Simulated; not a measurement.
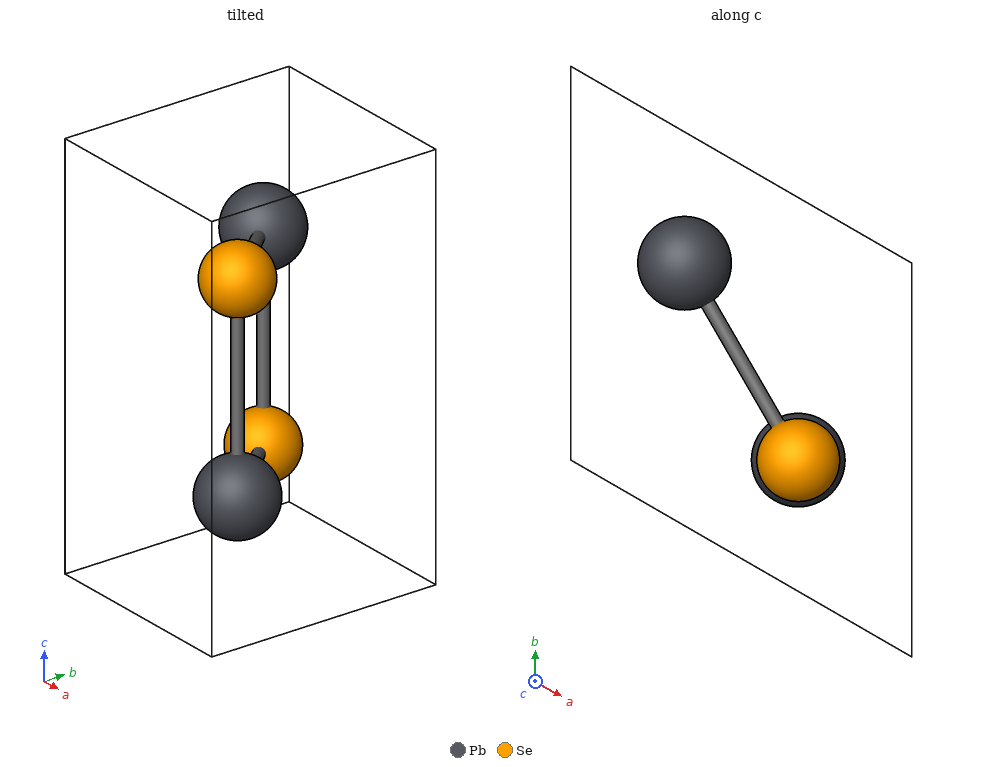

Shown here is a ball-and-stick view of the crystal, taken slightly off an axis and along the c axis. Atoms at the boundary of the conventional unit cell (the box) are drawn once for each face, edge or corner they touch.

PbSe, space group P6_3/mmc (No. 194), a = 4.967 Å, b = 4.967 Å, c = 5.966 Å, α = 90.00°, β = 90.00°, γ = 120.00°. Provenance: a structure type filled with these elements by a generator (whether the compound takes this form wasn't checked). The cell was then strained or its atoms displaced on purpose. It went into a calculation with the program.

This one geometry was computed with an electronic-structure code (DFT, plane waves, PAW) at three levels of theory: HSE06, PBE and r2SCAN. It was relaxed with r2SCAN and then strained.

> How does the band gap change with the level of theory?

PBE: a gap of 0.95 eV, direct; r2SCAN: a gap of 1.25 eV, direct; HSE06: a gap of 1.39 eV, direct.

> Collect the results in a table.

| level | cutoff (eV) | k-mesh of the run's cell | gap (eV) | pressure (GPa) |
| --- | --- | --- | --- | --- |
| HSE06 | 420 | 6×6×4 | 1.39 | 6.2 |
| PBE | 420 | 6×6×4 | 0.95 | 7.0 |
| r2SCAN | 500 | 6×6×4 | 1.25 | 6.3 |

Gaps are taken on the k-mesh, the band path or extra points of each run.

Wall times with 4 atoms in the input: PBE single point, 7.1 s; r2SCAN single point, 11 s; HSE06 single point, 6.3 min. They ran on 4 threads of Intel Xeon at 2.5 GHz (Skylake/Cascade Lake). This isn't a like-for-like benchmark. The hosts were shared, so the times are rough. The program was a development build.
